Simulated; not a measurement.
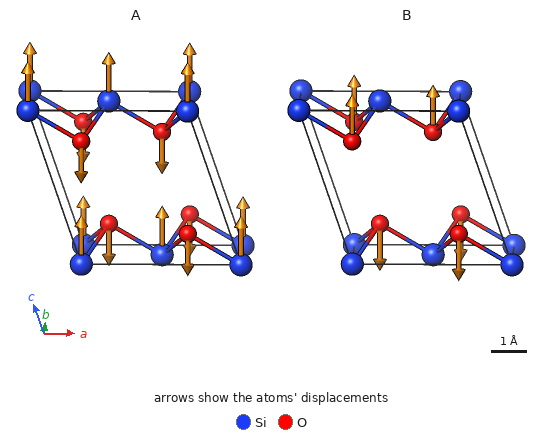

Modes of a crystal of SiO2 (a generated structure), space group C2/m (No. 12), at the zone centre. The orange arrows give the relative displacements of the atoms. A ball-and-stick model of the conventional cell (2 times the calculation's cell), seen from a free direction. Lengths and directions refer to the drawn axes.

All numbers below come from DFT PBE+D3(BJ), scalar-relativistic, plane waves, PAW.

Frequencies are those without the non-analytic (LO–TO) term.

Question: Give the symmetry species and the selection rules of each.

Answer: A is B_u, infrared-active by symmetry (834 cm⁻¹). B is A_g, Raman-active by symmetry (694 cm⁻¹). The crystal has a centre of inversion, so no mode is both.

Timing: the PBE+D3(BJ) phonon run behind this took 54 s of wall time on one thread of AMD EPYC 9R45 (Zen 5), with a peak memory of 0.86 GiB. The host was shared, and the program was a development build.
